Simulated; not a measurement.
**AlN: geometry relaxation (part 2 of 2)**

Continued. System: AlN (P3m1, 10 atoms in the cell). Method: DFT PBE, scalar-relativistic, plane waves, PAW, no spin polarisation; cutoff 420 eV, 9×9×3 k-mesh, Gaussian smearing of 0.02 eV. The structure was built on a prototype by a generator; it need not be a known phase. It belongs to a series of runs on one base structure; here: stacking ABCBC.

Geometry of the input (Å; fractional positions):
```
3.1302  0.0000  0.0000
-1.5651  2.7108  0.0000
0.0000  0.0000  12.5454
Al 0.0000  0.0000  0.0000
N  0.0000  0.0000  0.1500
Al 0.3333  0.6667  0.2000
N  0.3333  0.6667  0.3500
Al 0.6667  0.3333  0.4000
N  0.6667  0.3333  0.5500
Al 0.3333  0.6667  0.6000
N  0.3333  0.6667  0.7500
Al 0.6667  0.3333  0.8000
N  0.6667  0.3333  0.9500
```

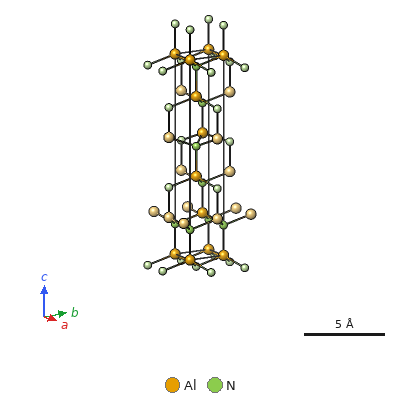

The geometry at step 3 of the log (ball-and-stick view of the cell of the calculation, seen slightly off an axis; neighbours outside the cell are drawn fainter).

What the program printed, continued
```
relax step   6: F+E_penalty+E_count = -4621.13456881 eV  Δ(F+E_penalty+E_count) = -6.762e-4 eV  max|allowed force component| = 2.521e-4 eV/Å  Δτ_max = 0.0000 Å  P = +0.014 GPa  Ω = 106.628 Å³  stress off target by 6.90e-2 GPa  SCF on the basis re-selected at this cell (its energy is not comparable with the rows above)  (6 SCF iters)
basis re-selected at this cell: Δ(F+E_penalty+E_count) = -6.762e-4 eV, ΔP = +0.014 GPa vs the last step (what re-selecting the basis moved, of the pressure what is left beyond the Pulay correction that the steps carried, after the strain that the cell walked since its last selection, with what the two solves' SCF thresholds leave and, on support functions, any second-order correction that the steps lacked; it is no measure of the basis error at this ecutwfc). This SCF's stress stands 6.90e-2 GPa from its target on what of the cell is left free (relax.cell.stress_tol is 5.00e-2 GPa) and its largest allowed force component is 2.52e-4 eV/Å (relax.f_tol is 1.00e-2 eV/Å): not within both, so this SCF does not close the relaxation
Crystal: 10 atoms, lattice volume = 106.636 Å³
iter 1 solved again at ethr=1.89e-9 eV; its pass at ethr=3.10e-3 eV (dr2=7.55e-7 eV) is discarded
SCF iter   1: F=—  HF=-4621.135157 eV  |F-HF|=—  |Δ(HF+E_count)|=         —  Δρ=3.18e-5  dr2=1.03e-6  ethr=1.89e-9  ⟨swp⟩=2.4  Hψ=3955  notcnv=0
preconditioner: auto → none  [insulator: Δε(μ)=3.808 eV  Ē_g=13.001 eV  σ=0.020 eV  W_gap=1.00  n_scr=8 (ndim 8)  ℏωp=22.7 eV  f_vac=0.000  D(μ)=0.00/eV (n_scr^D=0)  ε∞_Penn≈4.1]
SCF iter   2: F=—  HF=-4621.134549 eV  |F-HF|=—  |Δ(HF+E_count)|=   6.07e-4  Δρ=1.33e-5  dr2=1.27e-7  ethr=1.89e-9  ⟨swp⟩=2.0  Hψ=1550  notcnv=0
iter 3 did not close the SCF: its close was put off for the readings that it lacked (scf_convergence_deferred on its scf_iter line)
SCF iter   3: F=-4621.134549 eV  HF=-4621.134549 eV  |F-HF|=5.89e-9  |Δ(HF+E_count)|=   1.95e-8  Δρ=2.82e-6  dr2=9.98e-9  ethr=3.18e-10  ⟨swp⟩=2.6  Hψ=1627  notcnv=0
iter 4 did not close the SCF: its close was put off for the readings that it lacked (scf_convergence_deferred on its scf_iter line)
SCF iter   4: F=-4621.134549 eV  HF=-4621.134549 eV  |F-HF|=3.24e-10  |Δ(HF+E_count)|=   1.12e-9  Δρ=9.79e-7  dr2=8.70e-10  ethr=2.50e-11  ⟨swp⟩=2.0  Hψ=1375  notcnv=0
iter 5 did not close the SCF: its close was put off for the readings that it lacked (scf_convergence_deferred on its scf_iter line)
SCF iter   5: F=-4621.134549 eV  HF=-4621.134549 eV  |F-HF|=3.64e-12  |Δ(HF+E_count)|=  1.46e-11  Δρ=2.71e-7  dr2=5.47e-11  ethr=2.18e-12  ⟨swp⟩=2.0  Hψ=1396  notcnv=0
SCF iter   6: F=-4621.134549 eV  HF=-4621.134549 eV  |F-HF|=9.09e-13  |Δ(HF+E_count)|=  2.09e-11  Δρ=7.41e-8  dr2=4.68e-12  ethr=1.00e-12  ⟨swp⟩=1.0  Hψ=1984  notcnv=0
SCF 7 converged in 6 iterations: F = -4621.134549 eV  dr2 = 4.68e-12
relax step   7: F+E_penalty+E_count = -4621.13454926 eV  Δ(F+E_penalty+E_count) = +1.955e-5 eV  max|allowed force component| = 1.934e-4 eV/Å  Δτ_max = 0.0001 Å  P = -0.000 GPa  Ω = 106.636 Å³  energy of the carried Pulay correction = -2.463e-5 eV  (6 SCF iters, dr2 threshold 1.19e-8 eV, accepted)
iter 1 solved again at ethr=3.02e-8 eV; its pass at ethr=3.10e-3 eV (dr2=1.21e-5 eV) is discarded
SCF iter   1: F=—  HF=-4621.135220 eV  |F-HF|=—  |Δ(HF+E_count)|=         —  Δρ=7.53e-6  dr2=2.98e-8  ethr=3.02e-8  ⟨swp⟩=3.4  Hψ=7895  notcnv=0
preconditioner: auto → none  [insulator: Δε(μ)=3.809 eV  Ē_g=13.001 eV  σ=0.020 eV  W_gap=1.00  n_scr=8 (ndim 8)  ℏωp=22.7 eV  f_vac=0.000  D(μ)=0.00/eV (n_scr^D=0)  ε∞_Penn≈4.1]
SCF iter   2: F=—  HF=-4621.134613 eV  |F-HF|=—  |Δ(HF+E_count)|=   6.07e-4  Δρ=4.10e-6  dr2=1.34e-8  ethr=7.46e-11  ⟨swp⟩=3.1  Hψ=1936  notcnv=0
SCF iter   3: F=—  HF=-4621.134613 eV  |F-HF|=—  |Δ(HF+E_count)|=  9.03e-10  Δρ=2.53e-6  dr2=3.91e-9  ethr=3.36e-11  ⟨swp⟩=1.0  Hψ=930  notcnv=0
SCF iter   4: F=—  HF=-4621.134613 eV  |F-HF|=—  |Δ(HF+E_count)|=  2.62e-10  Δρ=1.61e-6  dr2=1.43e-9  ethr=9.77e-12  ⟨swp⟩=1.0  Hψ=930  notcnv=0
iter 5 did not close the SCF: its close was put off for the readings that it lacked (scf_convergence_deferred on its scf_iter line)
SCF iter   5: F=-4621.134613 eV  HF=-4621.134613 eV  |F-HF|=0.00e0  |Δ(HF+E_count)|=  3.73e-10  Δρ=2.03e-7  dr2=2.40e-11  ethr=3.59e-12  ⟨swp⟩=2.7  Hψ=1453  notcnv=0
SCF iter   6: F=-4621.134613 eV  HF=-4621.134613 eV  |F-HF|=9.09e-13  |Δ(HF+E_count)|=  3.64e-12  Δρ=1.37e-7  dr2=9.87e-12  ethr=1.00e-12  ⟨swp⟩=2.5  Hψ=2730  notcnv=0
SCF 8 converged in 6 iterations: F = -4621.134613 eV  dr2 = 9.87e-12
relax step   8: F+E_penalty+E_count = -4621.13461278 eV  Δ(F+E_penalty+E_count) = -6.353e-5 eV  max|allowed force component| = 1.957e-4 eV/Å  Δτ_max = 0.0000 Å  P = +0.000 GPa  Ω = 106.636 Å³  stress off target by 2.53e-3 GPa  SCF on the basis re-selected at this cell (its energy is not comparable with the rows above)  (6 SCF iters)
basis re-selected at this cell: Δ(F+E_penalty+E_count) = -6.353e-5 eV, ΔP = +0.000 GPa vs the last step (what re-selecting the basis moved, of the pressure what is left beyond the Pulay correction that the steps carried, after the strain that the cell walked since its last selection, with what the two solves' SCF thresholds leave and, on support functions, any second-order correction that the steps lacked; it is no measure of the basis error at this ecutwfc). This SCF's stress stands 2.53e-3 GPa from its target on what of the cell is left free (relax.cell.stress_tol is 5.00e-2 GPa) and its largest allowed force component is 1.96e-4 eV/Å (relax.f_tol is 1.00e-2 eV/Å): within both
SCF converged after 6 iterations
Free energy (F): -4621.134613 eV
Harris-Foulkes:  -4621.134613 eV  (|F-HF|=9.09e-13)
Internal energy: -4621.134613 eV  (E = F + TS)
E sigma→0 (E₀):  -4621.134613 eV
Fermi energy:    8.704491 eV
--- Per-component energies (eV) ---
  E_band       = 68.961716
  E_kinetic    = 792.599931
  E_local      = -1126.735836  (includes V_loc(G=0)·N_el)
  E_nonlocal   = 276.427679
  E_hartree    = 390.205418
  E_xc         = -507.859631
  E_vxc        = -538.089986  (∫ρ·V_xc dr)
  E_paw        = -2975.169006  (= ΣΔE_a)
  E_vpaw       = -115.651428  (= ΣTr[D̂ρ^β])
  E_aug_tail   = 0.000487  (compensation charges beyond the density's cutoff)
  E_ewald      = -1470.603655
  E_smearing   = -0.000000  (= −TS)
  E_closure    = 0.000000  (closes the sum)
  Σ components = -4621.134613   (vs F -4621.134613, Δ=0.00e0)
--- Forces (eV/Å), atoms counted from 1 ---
  atom   1  Al     0.00000000     0.00000000     0.00008896
  atom   2  N     -0.00000000    -0.00000000    -0.00000380
  atom   3  Al     0.00000000     0.00000000     0.00007535
  atom   4  N      0.00000000    -0.00000000    -0.00000220
  atom   5  Al     0.00000000     0.00000000    -0.00019301
  atom   6  N     -0.00000000    -0.00000000     0.00004983
  atom   7  Al    -0.00000000    -0.00000000    -0.00008474
  atom   8  N      0.00000000     0.00000000     0.00002319
  atom   9  Al     0.00000000     0.00000000     0.00009167
  atom  10  N     -0.00000000    -0.00000000    -0.00001798
  max |Σ_I F_I| component: 2.73e-5 eV/Å
--- Stress (GPa, compression-positive) ---
       -0.001031       0.000000       0.000000
        0.000000      -0.001031       0.000000
        0.000000       0.000000       0.002526
  P = ⅓ Tr σ = 0.0002 GPa (0.002 kbar)
--- Band table (eV; the first three rows and the last of 31) ---
  k-point 0: bands = ["-8.1241", "-7.5629", "-7.5431", "-6.4172", "-6.3184", "1.4348", "1.5601", "4.3740", "4.3949", "6.1619", "6.1619", "6.2935", "6.2935", "6.5139", "6.5139", "6.5526", "6.5526", "6.7500", "6.7500", "6.8003", "10.7881", "12.5707", "12.6379", "13.5481", "13.8488", "16.5017", "17.0379", "17.6694", "17.8149", "17.8149"]
  k-point 1: bands = ["-8.0685", "-7.8427", "-7.1712", "-6.7524", "-6.1280", "1.0533", "2.2826", "3.2805", "5.4794", "6.1540", "6.1540", "6.3322", "6.3322", "6.4048", "6.4295", "6.4295", "6.6217", "6.6217", "6.7339", "6.7339", "11.1169", "11.8578", "13.1895", "13.5008", "13.7900", "16.6049", "17.0103", "17.2346", "17.7883", "17.7883"]
  k-point 2: bands = ["-7.9698", "-7.4212", "-7.4012", "-6.3158", "-6.2163", "1.5847", "1.7119", "4.2175", "4.2687", "5.5054", "5.7245", "5.9020", "5.9590", "6.1154", "6.1692", "6.2793", "6.2897", "6.5655", "6.6961", "6.7419", "11.5025", "12.8999", "13.0010", "14.0283", "14.3813", "15.4850", "16.3355", "16.9057", "17.5288", "17.9520"]
  k-point 30: bands = ["-5.7751", "-5.7370", "-5.6615", "-5.5719", "-5.5622", "2.2061", "2.2253", "2.2425", "2.5761", "2.6224", "2.6874", "3.2344", "3.5887", "3.6370", "4.1784", "4.9347", "4.9488", "5.4140", "5.8280", "5.8500", "12.3777", "12.8521", "12.9314", "13.4690", "14.8305", "15.3138", "15.4139", "16.6411", "16.8854", "16.9387"]
--- Relaxed structure (6 steps of the walk, 6 accepted, 2 SCFs on fresh bases) ---
  F+E_penalty+E_count = -4621.13461278 eV   max|allowed force component| = 1.957e-4 eV/Å   (the final SCF, on the basis selected at the relaxed cell)
  cell:  # Å, volume = 106.6360 Å³
    - [3.1191974394961317, 0.0, 6.784080032568732e-34]
    - [-1.5595987197480659, 2.7013042220230243, 5.3001260102336085e-19]
    - [2.7189741810430388e-33, 2.452842622819687e-18, 12.655734499515368]
  atoms:
    - { symbol: Al, position: [-6.250767837343765e-20, -1.2501535674687537e-19, -0.0007299462810040507] }
    - { symbol: N, position: [4.202226042387461e-20, 8.40445208477492e-20, 0.1504907235961082] }
    - { symbol: Al, position: [0.3333333333333333, 0.6666666666666666, 0.19990675864832308] }
    - { symbol: N, position: [0.3333333333333333, 0.6666666666666666, 0.3511118401521915] }
    - { symbol: Al, position: [0.6666666666666665, 0.3333333333333333, 0.4005262554967939] }
    - { symbol: N, position: [0.6666666666666665, 0.3333333333333333, 0.5508837308374267] }
    - { symbol: Al, position: [0.3333333333333333, 0.6666666666666666, 0.5995152789597784] }
    - { symbol: N, position: [0.3333333333333333, 0.6666666666666666, 0.7499169196163589] }
    - { symbol: Al, position: [0.6666666666666665, 0.3333333333333333, 0.7985715380252609] }
    - { symbol: N, position: [0.6666666666666665, 0.3333333333333333, 0.9498069009487622] }
--- Löwdin populations: 10 sites ---
  site symbol       q [e]
     0     Al      1.9361
     1      N      6.0039
     2     Al      1.9362
     3      N      6.0098
     4     Al      1.9230
     5      N      6.0261
     6     Al      1.9105
     7      N      6.0204
     8     Al      1.9235
     9      N      6.0040
  spilling = 0.007659 (of n_electrons = 40.000000)
```

Trajectory as extended XYZ (Å, eV, eV/Å), 8 frames, from step=1 to step=8
```
10
Lattice="3.1302 0.0000 0.0000 -1.5651 2.7108 0.0000 0.0000 0.0000 12.5454" Properties=species:S:1:pos:R:3:forces:R:3 step=1 energy=-4621.10705 pressure_GPa=0.42
Al    0.0000    0.0000    0.0000    0.0000   0.0000  -0.2786
N     0.0000    0.0000    1.8818    0.0000   0.0000   0.2823
Al    0.0000    1.8072    2.5091    0.0000   0.0000  -0.2783
N     0.0000    1.8072    4.3909    0.0000   0.0000   0.2884
Al    1.5651    0.9036    5.0182    0.0000   0.0000  -0.1138
N     1.5651    0.9036    6.9000    0.0000   0.0000   0.2872
Al    0.0000    1.8072    7.5272    0.0000   0.0000  -0.2919
N     0.0000    1.8072    9.4091    0.0000   0.0000   0.2803
Al    1.5651    0.9036   10.0363    0.0000   0.0000  -0.4524
N     1.5651    0.9036   11.9181    0.0000   0.0000   0.2768
10
Lattice="3.1203 0.0000 0.0000 -1.5601 2.7022 0.0000 0.0000 0.0000 12.6364" Properties=species:S:1:pos:R:3:forces:R:3 step=2 energy=-4621.12420 pressure_GPa=0.20
Al    0.0000    0.0000   -0.0005    0.0000   0.0000  -0.2492
N     0.0000    0.0000    1.8928    0.0000   0.0000   0.2544
Al    0.0000    1.8015    2.5328    0.0000   0.0000  -0.2541
N     0.0000    1.8015    4.4260    0.0000   0.0000   0.2464
Al    1.5601    0.9007    5.0654    0.0000   0.0000  -0.1825
N     1.5601    0.9007    6.9534    0.0000   0.0000   0.1910
Al    0.0000    1.8015    7.5834    0.0000   0.0000  -0.1954
N     0.0000    1.8015    9.4716    0.0000   0.0000   0.2004
Al    1.5601    0.9007   10.1023    0.0000   0.0000  -0.2634
N     1.5601    0.9007   11.9956    0.0000   0.0000   0.2525
10
Lattice="3.1183 0.0000 0.0000 -1.5592 2.7005 0.0000 0.0000 0.0000 12.6633" Properties=species:S:1:pos:R:3:forces:R:3 step=3 energy=-4621.13207 pressure_GPa=-0.01
Al    0.0000    0.0000   -0.0051    0.0000   0.0000  -0.0952
N     0.0000    0.0000    1.9017    0.0000   0.0000   0.0948
Al    0.0000    1.8004    2.5351    0.0000   0.0000  -0.0945
N     0.0000    1.8004    4.4417    0.0000   0.0000   0.0940
Al    1.5592    0.9002    5.0751    0.0000   0.0000  -0.0925
N     1.5592    0.9002    6.9718    0.0000   0.0000   0.0960
Al    0.0000    1.8004    7.5958    0.0000   0.0000  -0.0953
N     0.0000    1.8004    9.4930    0.0000   0.0000   0.0951
Al    1.5592    0.9002   10.1173    0.0000   0.0000  -0.0964
N     1.5592    0.9002   12.0243    0.0000   0.0000   0.0941
10
Lattice="3.1195 0.0000 0.0000 -1.5597 2.7015 0.0000 0.0000 0.0000 12.6507" Properties=species:S:1:pos:R:3:forces:R:3 step=4 energy=-4621.13393 pressure_GPa=0.03
Al    0.0000    0.0000   -0.0094    0.0000   0.0000  -0.0035
N     0.0000    0.0000    1.9039    0.0000   0.0000   0.0040
Al    0.0000    1.8010    2.5289    0.0000   0.0000  -0.0040
N     0.0000    1.8010    4.4421    0.0000   0.0000  -0.0012
Al    1.5597    0.9005    5.0667    0.0000   0.0000   0.0056
N     1.5597    0.9005    6.9695    0.0000   0.0000  -0.0067
Al    0.0000    1.8010    7.5840    0.0000   0.0000   0.0044
N     0.0000    1.8010    9.4871    0.0000   0.0000  -0.0002
Al    1.5597    0.9005   10.1023    0.0000   0.0000  -0.0029
N     1.5597    0.9005   12.0157    0.0000   0.0000   0.0045
10
Lattice="3.1194 0.0000 0.0000 -1.5597 2.7015 0.0000 0.0000 0.0000 12.6533" Properties=species:S:1:pos:R:3:forces:R:3 step=5 energy=-4621.13389 pressure_GPa=0.00
Al    0.0000    0.0000   -0.0093    0.0000   0.0000  -0.0001
N     0.0000    0.0000    1.9043    0.0000   0.0000   0.0000
Al    0.0000    1.8010    2.5294    0.0000   0.0000   0.0001
N     0.0000    1.8010    4.4429    0.0000   0.0000   0.0000
Al    1.5597    0.9005    5.0679    0.0000   0.0000   0.0000
N     1.5597    0.9005    6.9706    0.0000   0.0000  -0.0001
Al    0.0000    1.8010    7.5857    0.0000   0.0000   0.0000
N     0.0000    1.8010    9.4890    0.0000   0.0000   0.0001
Al    1.5597    0.9005   10.1044    0.0000   0.0000   0.0001
N     1.5597    0.9005   12.0183    0.0000   0.0000   0.0001
10
Lattice="3.1194 0.0000 0.0000 -1.5597 2.7015 0.0000 0.0000 0.0000 12.6533" Properties=species:S:1:pos:R:3:forces:R:3 step=6 energy=-4621.13457 pressure_GPa=0.01
Al    0.0000    0.0000   -0.0093    0.0000   0.0000   0.0001
N     0.0000    0.0000    1.9043    0.0000   0.0000  -0.0002
Al    0.0000    1.8010    2.5294    0.0000   0.0000   0.0002
N     0.0000    1.8010    4.4429    0.0000   0.0000  -0.0002
Al    1.5597    0.9005    5.0679    0.0000   0.0000   0.0001
N     1.5597    0.9005    6.9706    0.0000   0.0000  -0.0002
Al    0.0000    1.8010    7.5857    0.0000   0.0000   0.0001
N     0.0000    1.8010    9.4890    0.0000   0.0000   0.0000
Al    1.5597    0.9005   10.1044    0.0000   0.0000   0.0003
N     1.5597    0.9005   12.0183    0.0000   0.0000   0.0000
10
Lattice="3.1192 0.0000 0.0000 -1.5596 2.7013 0.0000 0.0000 0.0000 12.6557" Properties=species:S:1:pos:R:3:forces:R:3 step=7 energy=-4621.13455 pressure_GPa=-0.00
Al    0.0000    0.0000   -0.0092    0.0000   0.0000   0.0001
N     0.0000    0.0000    1.9046    0.0000   0.0000   0.0000
Al    0.0000    1.8009    2.5300    0.0000   0.0000   0.0001
N     0.0000    1.8009    4.4436    0.0000   0.0000   0.0000
Al    1.5596    0.9004    5.0690    0.0000   0.0000  -0.0002
N     1.5596    0.9004    6.9718    0.0000   0.0000   0.0000
Al    0.0000    1.8009    7.5873    0.0000   0.0000  -0.0001
N     0.0000    1.8009    9.4907    0.0000   0.0000   0.0000
Al    1.5596    0.9004   10.1065    0.0000   0.0000   0.0001
N     1.5596    0.9004   12.0205    0.0000   0.0000   0.0000
10
Lattice="3.1192 0.0000 0.0000 -1.5596 2.7013 0.0000 0.0000 0.0000 12.6557" Properties=species:S:1:pos:R:3:forces:R:3 step=8 energy=-4621.13461 pressure_GPa=0.00
Al    0.0000    0.0000   -0.0092    0.0000   0.0000   0.0001
N     0.0000    0.0000    1.9046    0.0000   0.0000   0.0000
Al    0.0000    1.8009    2.5300    0.0000   0.0000   0.0001
N     0.0000    1.8009    4.4436    0.0000   0.0000   0.0000
Al    1.5596    0.9004    5.0690    0.0000   0.0000  -0.0002
N     1.5596    0.9004    6.9718    0.0000   0.0000   0.0001
Al    0.0000    1.8009    7.5873    0.0000   0.0000  -0.0001
N     0.0000    1.8009    9.4907    0.0000   0.0000   0.0000
Al    1.5596    0.9004   10.1065    0.0000   0.0000   0.0001
N     1.5596    0.9004   12.0205    0.0000   0.0000   0.0000
```

Results in brief

```json
{"quantity": "outcome", "value": "converged"}
{"quantity": "space group (tolerance 0.01 Å)", "value": "P3m1 (156)"}
{"quantity": "electrons treated", "value": "40"}
{"quantity": "free energy", "value": "−4621.1346 eV"}
{"quantity": "Fermi energy", "value": "8.704 eV"}
{"quantity": "gap on the k-point mesh", "value": "3.81 eV"}
{"quantity": "pressure", "value": "0.00 GPa"}
{"quantity": "final volume", "value": "106.64 Å³"}
{"quantity": "largest force (length of the vector) at the end", "value": "under 0.001 eV/Å"}
{"quantity": "final cell", "value": "a = 3.119 Å, b = 3.119 Å, c = 12.656 Å, α = 90.00°, β = 90.00°, γ = 120.00°"}
{"quantity": "hardware", "value": "1 thread of AMD EPYC (Zen 3), 192 GiB of memory available, shared host"}
{"quantity": "wall time", "value": "64 s"}
{"quantity": "peak memory", "value": "0.44 GiB"}
```
